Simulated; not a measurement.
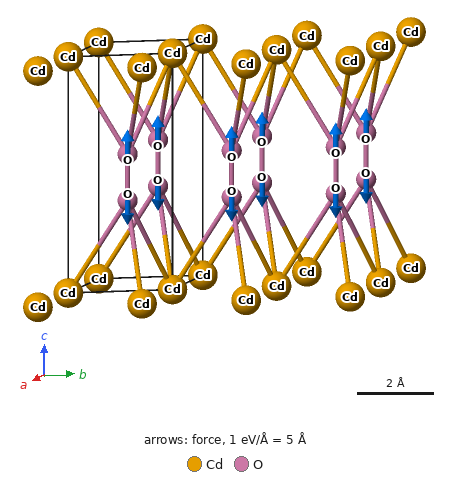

Starting geometry of crystalline CdO₂ (built on the MoS2-187 type type) with the computed forces as blue arrows. The picture is a ball-and-stick view of the cell of the calculation, repeated 2 × 3 × 1 with one cell outlined, seen slightly off an axis.

The calculation used an electronic-structure code, DFT, r2SCAN+rVV10, plane waves, PAW. Settings: plane-wave cutoff 500 eV; k-point mesh 12 × 12 × 4; occupations fermi dirac; smearing width 0.03 eV; no spin polarisation; cell and atoms relaxed; force threshold 0.01 eV/Å; at most 120 steps.

### Is this structure relaxed? If not, where do the atoms go?

It isn't relaxed: the largest force vector, on O atoms, is 0.13 eV/Å. The atoms end up moving mostly along the starting forces (cosine between the two patterns 1.00). Over 9 accepted moves (11 points after the start) the energy falls by 8.9 meV per atom. Largest force component: 0.13 eV/Å at the start, 0.0046 eV/Å at the end. The pressure goes from −0.42 to 0.00 GPa. The line search rejected the trial step at point 7 of the run, counted from 0. At 1 point the geometry stayed and the basis and grid were re-selected for the new cell (energy shift of 0.5 meV per atom at most each time). The largest moves relative to the cell, 0.076 Å, are those of O atoms. Cd stays in place. The drawn cell changes as follows: a = b 2.821 → 2.894 Å (+2.6 %), c 6.287 → 5.653 Å (−10.1 %); the volume changes by −5.4 %. Near-neighbour distances that change, for instance: Cd–O 3.005 → 2.758 Å, Cd–Cd 2.821 → 2.894 Å, O–O 1.236 → 1.263 Å. The space group stays P-6m2 (No. 187). The run took 49 s on 2 threads of AMD EPYC 7R13 Processor (Zen 3), on a shared host, peak memory 0.75 GiB.
